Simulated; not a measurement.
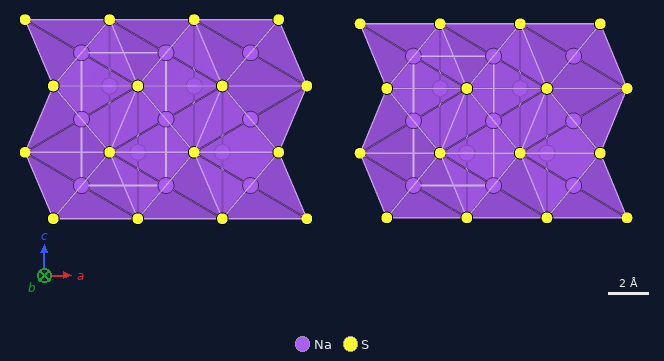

Two geometries of a crystal of Na₂S (built on the Cs2Pt-194 type type), drawn at one scale. One is the start of a relaxation, the other its converged end. The picture is a polyhedral view of the cell of the calculation, repeated 2 × 1 × 1 with one cell outlined, seen along the b axis.

Theory: DFT, PBEsol, plane waves, PAW. Settings: plane-wave cutoff 420 eV; k-point mesh 6 × 6 × 4; occupations fermi dirac; smearing width 0.03 eV; no spin polarisation; cell and atoms relaxed; force threshold 0.01 eV/Å; at most 120 steps.

Which of the two is the end point?

The right one is the relaxed one. The atoms keep their places relative to the cell (all moves are under 0.005 Å). Cell: a = b 4.884 → 4.627 Å (−5.3 %), c 6.642 → 6.474 Å (−2.5 %). Volume −12.5 %. Some distances before and after: Na–S 3.272 → 3.123 Å, Na–Na 3.272 → 3.123 Å, Na–S 2.820 → 2.671 Å, Na–S 3.321 → 3.237 Å. The space group stays P6_3/mmc (No. 194). Over 4 accepted moves (5 points after the start) the energy falls by 39.1 meV per atom. All forces vanish by symmetry, so only the cell relaxes. Pressure: −3.53 GPa at the start and 0.00 GPa at the end. At 1 point the geometry stayed and the basis and grid were re-selected for the new cell (energy shift of 0.1 meV per atom at most each time). The run took 8.3 s on 2 threads of Arm Neoverse V2, with other jobs on the host, peak memory 0.4 GiB.
